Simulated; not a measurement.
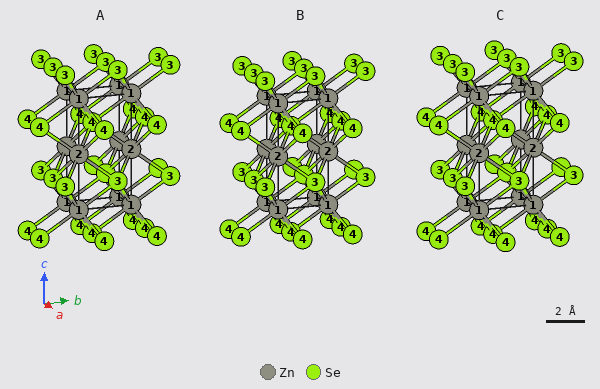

3 geometries from one relaxation of a crystal of ZnSe (built on the NiAs type), in shuffled order. A ball-and-stick model of the cell of the calculation, seen slightly off an axis.

Theory: DFT, PBE, plane waves, PAW. Set-up: plane-wave cutoff 420 eV; k-point mesh 12 × 12 × 4; occupations fermi dirac; smearing width 0.02 eV; no spin polarisation; cell and atoms relaxed; force threshold 0.005 eV/Å.

Q: Order the frames from highest to lowest energy.

A: B, A, C. They are steps 0, 1, 7, at +1.105 eV per cell of the calculation, +0.142 eV per cell of the calculation relative to the last. No atom moves by more than 0.005 Å relative to the cell. Cell: a = b 3.529 → 3.818 Å (+8.2 %), c 5.752 → 6.183 Å (+7.5 %). Volume +25.8 %. Near-neighbour distances that change, for instance: Zn1–Se3 2.494 → 2.692 Å. The space group stays P6_3/mmc (No. 194). After 5 accepted moves (7 points after the start) the energy has fallen by 1.105 eV per cell of the calculation. All forces vanish by symmetry, so only the cell relaxes. The pressure goes from 27.40 to 0.00 GPa. At 2 points the geometry stayed and the basis and grid were re-selected for the new cell (energy shift of 9.7 meV per cell of the calculation at most each time). The run took 45 s on 2 threads of Arm Neoverse N1 (shared host), peak memory 0.44 GiB.
